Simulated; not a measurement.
**Run report: InAs, band-structure calculation**

- system: InAs (2 atoms in the cell)
- method: DFT, r2SCAN, PAW with the program's default frozen-core files, scalar-relativistic, no spin polarisation

Its volume is 0.72 times that of the source entry. It belongs to a series of runs on one base structure; here: volume scaled by 0.72, PAW files. Figures and captions count atoms from 1; the log counts them from 0 in places.

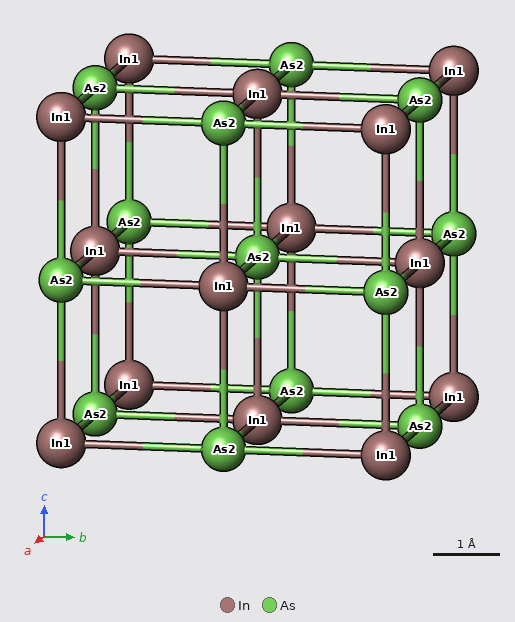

**Figure 1.** The structure (ball-and-stick view of the cell 4 times as large as that of the calculation, set on its symmetry axes, seen slightly off an axis; atoms are numbered from 1 in the order of the input). Near neighbours in the crystal (not all of them lie inside the picture): In has 6 As at 2.55 Å; As has 6 In at 2.55 Å.

Key numbers

- outcome: converged
- space group (tolerance 0.01 Å): Fm-3m (225)
- electrons treated: 28
- free energy: −10475.1899 eV
- Fermi energy: 16.338 eV
- pressure: 51.52 GPa
- electronic character: metal
- largest force (length of the vector): under 0.001 eV/Å
- hardware: 1 thread of Arm Neoverse V2, 24 GiB of memory available, shared host
- wall time: 8.8 s
- peak memory: 0.43 GiB

Notes

The cell is under a pressure of 52 GPa at this level, so it is not at its volume of zero pressure.

Input
```yaml
crystal:
  lattice:
    - [0.0, 2.5469929362, 2.5469929362]
    - [2.5469929362, 0.0, 2.5469929362]
    - [2.5469929362, 2.5469929362, 0.0]
  atoms:
    - { symbol: In, position: [0.0, 0.0, 0.0] }
    - { symbol: As, position: [0.5, 0.5, 0.5] }
kpoints:
  mp_grid: { grid: [13, 13, 13] }
  band_path:
    path:
      - [0.0, 0.0, 0.0]
      - [0.5, 0.0, 0.5]
      - [0.625, 0.25, 0.625]
      - [0.375, 0.375, 0.75]
      - [0.0, 0.0, 0.0]
      - [0.5, 0.5, 0.5]
      - [0.5, 0.25, 0.75]
      - [0.5, 0.0, 0.5]
    npoints: 8
scf:
  occupations: { method: fermi_dirac, width: 0.05 }
hamiltonian:
  xc: r2scan
  pseudopotentials: { kind: paw }
output:
  forces: true
  stress: true
  eigenvalues: true
  populations: true
  dos: { projected: true, de: 0.2, e_range: [-14, 8] }
  write_density: true
  write_potential: true
  elf: true
  volumetric_format: npy
```

Launch command:
```bash
dft run input.yaml --threads 1 --pin off --max-ram 2048MiB --backend cpu --events-out ev --progress --plain --runs-dir out
```

Log
```
Engine: dft, aarch64-unknown-linux-gnu
Pseudopotentials: kind: paw
Pseudopotential: In, paw, valence charge 13, recommended cutoff 500 eV (meta_gga), In.paw
Pseudopotential: As, paw, valence charge 15, recommended cutoff 500 eV (meta_gga), As.paw
Functional definition: r2SCAN
  parameter k0 = 0.174
  parameter k1 = 0.065
  parameter a1 = 4.9479
  exchange = r2scan_x(k0 = k0, k1 = k1, a1 = a1)
  correlation = r2scan_c
Crystal: 2 atoms, lattice volume = 33.046 Å³
Basis set: ecut = 500 eV, 869 PW (Γ), exchange–correlation on 108×108×108 points (64 copies of the dense FFT grid, shifted against one another)
Bands: 18, of which v1, the nominal top of the filled ones, is band 14 counted from 1 (13 counted from 0)
Symmetry: 48 space group operations
Space group: Fm-3m (ITA 225), of the structure as read, at distance tolerance 3.2e-5 Å
k-points: 84 of 2197
Non-local potential: In, projectors of the file, l = 0: 2, l = 1: 2, l = 2: 2, l = 3: 2
Non-local potential: As, projectors of the file, l = 0: 2, l = 1: 2, l = 2: 3, l = 3: 1
PAW form: soft (Blöchl's): semilocal exchange-correlation on the pseudo side does not see the compensation charge
PAW frozen core: In, regenerated for the run's functional (the file was generated under x = pbe(κ = 0.804, μ = 0.2195149727645171), c = pbe(β = 0.06672455060314922))
PAW frozen core: As, regenerated for the run's functional (the file was generated under x = pbe(κ = 0.804, μ = 0.2195149727645171), c = pbe(β = 0.06672455060314922))
PAW one-centre angular grid: In, 590 points (default); XC on 289 of its mesh's 2783 points in the sphere
PAW one-centre angular grid: As, 590 points (default); XC on 160 Gauss nodes
Initial density: superposition of atomic densities (neutral atoms: chi_scale 0, normalization atom), corrected by the library's trained network
Initial wavefunctions: pseudopotential atomic-orbital guess
Functional: x = r2scan, c = r2scan; τ floored in thin density (d = 2e-4 eV/Å³)
SCF iter   1: F=—  HF=-10475.129775 eV  |F-HF|=—  |Δ(HF+E_count)|=         —  Δρ=7.22e-3  dr2=1.07e-2  dr2_τ=1.88e-2  ethr=1.77e-3  ⟨swp⟩=6.0  Hψ=7904  notcnv=0
preconditioner: auto → Kerker (q_TF=auto, 2.654 Å⁻¹)  [metal: Δε(μ)=0.116 eV  Ē_g=17.656 eV  σ=0.050 eV  W_gap=0.47  n_scr=14 (ndim 8)  ℏωp=27.4 eV  f_vac=0.000  D(μ)=0.51/eV (n_scr^D=0)]
SCF iter   2: F=—  HF=-10475.189875 eV  |F-HF|=—  |Δ(HF+E_count)|=   6.01e-2  Δρ=4.25e-3  dr2=4.50e-3  dr2_τ=6.01e-5  ethr=3.81e-5  ⟨swp⟩=2.1  Hψ=3704  notcnv=0
SCF iter   3: F=—  HF=-10475.189864 eV  |F-HF|=—  |Δ(HF+E_count)|=   1.10e-5  Δρ=1.79e-3  dr2=1.11e-3  dr2_τ=1.56e-5  ethr=1.61e-5  ⟨swp⟩=2.2  Hψ=2291  notcnv=0
SCF iter   4: F=—  HF=-10475.189904 eV  |F-HF|=—  |Δ(HF+E_count)|=   4.05e-5  Δρ=3.57e-4  dr2=4.85e-5  dr2_τ=1.14e-6  ethr=3.97e-6  ⟨swp⟩=2.0  Hψ=1869  notcnv=0
SCF iter   5: F=—  HF=-10475.189893 eV  |F-HF|=—  |Δ(HF+E_count)|=   1.16e-5  Δρ=1.57e-4  dr2=1.06e-5  dr2_τ=8.51e-8  ethr=1.73e-7  ⟨swp⟩=2.2  Hψ=2583  notcnv=0
SCF iter   6: F=—  HF=-10475.189892 eV  |F-HF|=—  |Δ(HF+E_count)|=   5.97e-7  Δρ=3.23e-5  dr2=3.12e-7  dr2_τ=7.84e-9  ethr=3.80e-8  ⟨swp⟩=2.8  Hψ=2513  notcnv=0
SCF iter   7: F=-10475.189892 eV  HF=-10475.189892 eV  |F-HF|=1.62e-9  |Δ(HF+E_count)|=   1.28e-7  Δρ=9.97e-6  dr2=3.75e-8  dr2_τ=2.10e-10  ethr=3.57e-10  ⟨swp⟩=9.5  Hψ=10294  notcnv=0
SCF 1 converged in 7 iterations: F = -10475.189892 eV  dr2 = 3.75e-8
  greatest PAW one-centre occupation: 0.999 electrons in one spin orbital (limit 2), on the As atom at site 1 (counted from 0), in its partial waves of l = 2
NSCF: frozen V_eff on 57 k-points
SCF converged after 7 iterations
Free energy (F): -10475.189892 eV
Harris-Foulkes:  -10475.189892 eV  (|F-HF|=1.62e-9)
Internal energy: -10475.185775 eV  (E = F + TS)
E sigma→0 (E₀):  -10475.187833 eV
Entropy (-TS):   -0.004118 eV (-2.059 meV/atom)
Fermi energy:    16.338189 eV
--- Per-component energies (eV) ---
  E_band       = -112.750270
  E_kinetic    = 359.873052
  E_local      = -2240.024485  (includes V_loc(G=0)·N_el)
  E_nonlocal   = -301.447623
  E_hartree    = 1174.411329
  E_xc         = -281.455890
  E_vxc        = -199.600205  (∫ρ·V_xc dr)
  E_paw        = -6032.152440  (= ΣΔE_a)
  E_vpaw       = -92.258838  (= ΣTr[D̂ρ^β])
  E_aug_tail   = 0.000001  (compensation charges beyond the density's cutoff)
  E_vtau       = 11.885143  (kinetic-family band-sum trace: ∫τ·v_τ [+ j·A + Jᵃ·Aᵃ] dr)
  E_ewald      = -3153.897857
  E_core_change = -0.491862  (= ΣΔE_core)
  E_smearing   = -0.004118  (= −TS)
  E_closure    = 0.000000  (closes the sum)
  Σ components = -10475.189892   (vs F -10475.189892, Δ=0.00e0)
--- Forces (eV/Å), atoms counted from 1 ---
  atom   1  In    -0.00000000    -0.00000000     0.00000000
  atom   2  As     0.00000000    -0.00000000    -0.00000000
  max |Σ_I F_I| component: 9.20e-31 eV/Å
--- Stress (GPa, compression-positive) ---
       51.518647       0.000000       0.000000
        0.000000      51.518647       0.000000
        0.000000      -0.000000      51.518647
  P = ⅓ Tr σ = 51.5186 GPa (515.186 kbar)
--- Band table (eV; the first three rows and the last of 84) ---
  k-point 0: bands = ["-19.8775", "-19.8775", "-19.8492", "-19.8492", "-19.8492", "0.4277", "0.5318", "0.5318", "0.5651", "0.5651", "0.5651", "15.6887", "15.6887", "15.6887", "19.4949", "24.2478", "24.2478", "24.2478"]
  k-point 1: bands = ["-19.8772", "-19.8772", "-19.8491", "-19.8489", "-19.8489", "0.5212", "0.5212", "0.5214", "0.5708", "0.5733", "0.5733", "14.8720", "15.7161", "15.7161", "20.1088", "23.4964", "24.2556", "24.2556"]
  k-point 2: bands = ["-19.8765", "-19.8765", "-19.8487", "-19.8481", "-19.8481", "0.4877", "0.4877", "0.5395", "0.6007", "0.6007", "0.8491", "13.2598", "15.8009", "15.8009", "20.7254", "23.2421", "23.6128", "23.6128"]
  k-point 83: bands = ["-19.8774", "-19.8723", "-19.8468", "-19.8453", "-19.8403", "-0.2185", "0.4637", "0.5766", "0.6233", "0.8148", "5.8167", "9.5704", "10.5227", "10.8076", "20.0129", "22.0618", "23.5066", "24.8100"]
--- Löwdin populations: 2 sites ---
  site symbol       q [e]
     0     In     12.6134
     1     As     15.3301
  spilling = 0.002016 (of n_electrons = 28.000000)
```

File rho_z.tsv
```
# z_ang	rho[e/angstrom^3]
# format = dft-planar-average/11
# lattice	0.000000000	2.546992936	2.546992936
# lattice	2.546992936	0.000000000	2.546992936
# lattice	2.546992936	2.546992936	0.000000000
# sites	2
# site	49	0.000000000	0.000000000	0.000000000
# site	33	2.546992936	2.546992936	2.546992936
0.000000	1.099058e0
0.133407	1.060317e0
0.266814	9.555931e-1
0.400221	8.137891e-1
0.533628	6.683974e-1
0.667036	5.464397e-1
0.800443	4.651178e-1
0.933850	4.354504e-1
1.067257	4.696541e-1
1.200664	5.860604e-1
1.334071	7.999200e-1
1.467478	1.095141e0
1.600885	1.398393e0
1.734292	1.594949e0
1.867700	1.594949e0
2.001107	1.398393e0
2.134514	1.095141e0
2.267921	7.999200e-1
2.401328	5.860604e-1
2.534735	4.696541e-1
2.668142	4.354504e-1
2.801549	4.651178e-1
2.934956	5.464397e-1
3.068364	6.683974e-1
3.201771	8.137891e-1
3.335178	9.555931e-1
3.468585	1.060317e0
```

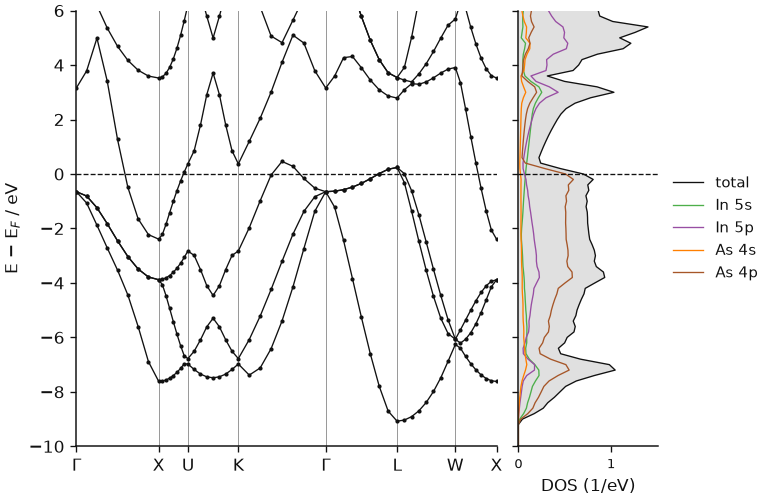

**Figure 2.** Band structure along Γ–X–U–K–Γ–L–W–X and density of states (projected on Löwdin-orthogonalised atomic shells), with energies from the Fermi level. Bands cross the Fermi level: a metal at this level of theory.

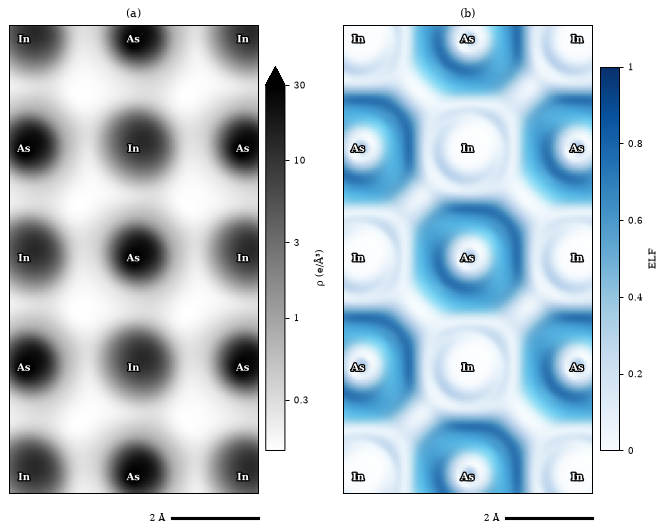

**Figure 3.** (a) valence pseudo-density; (b) electron localisation function on the (100) plane of the conventional cell. The section cuts through In and As sites. In–As (2.55 Å): the density is about 0.45 e/Å³ at the midpoint; the ELF is about 0.45 at the midpoint. Away from the nuclei the density in this plane falls to 0.14 e/Å³ at its lowest. The fields are those of the smooth PAW valence density.

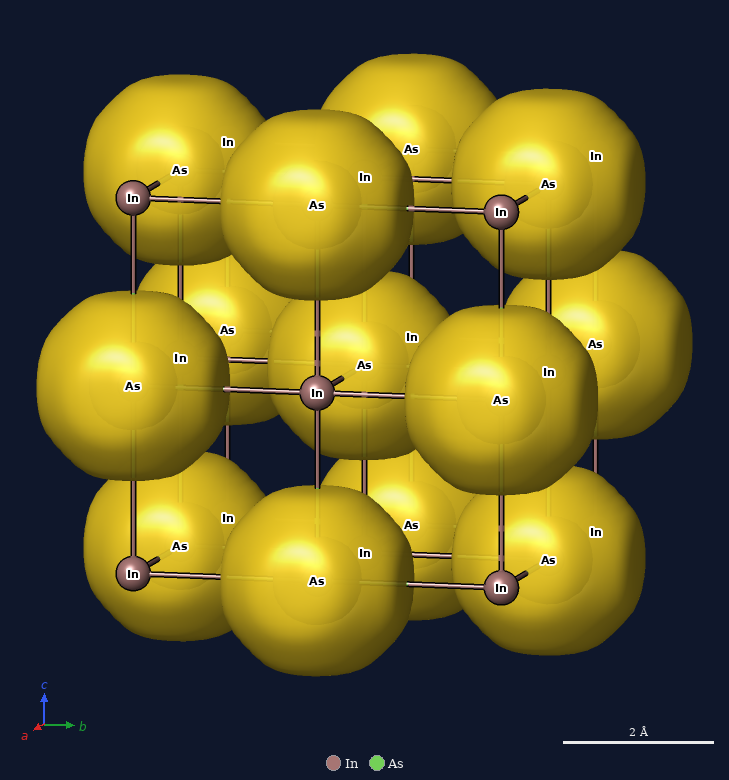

**Figure 4.** Isosurface of the electron localisation function at 0.5 (yellow), seen slightly off an axis. Core shells and regions of very low density are left out. Sticks mark near contacts. The outline is the cell set on symmetry axes. Profiles from the grid: In–As (2.55 Å): the ELF is about 0.45 at the midpoint.
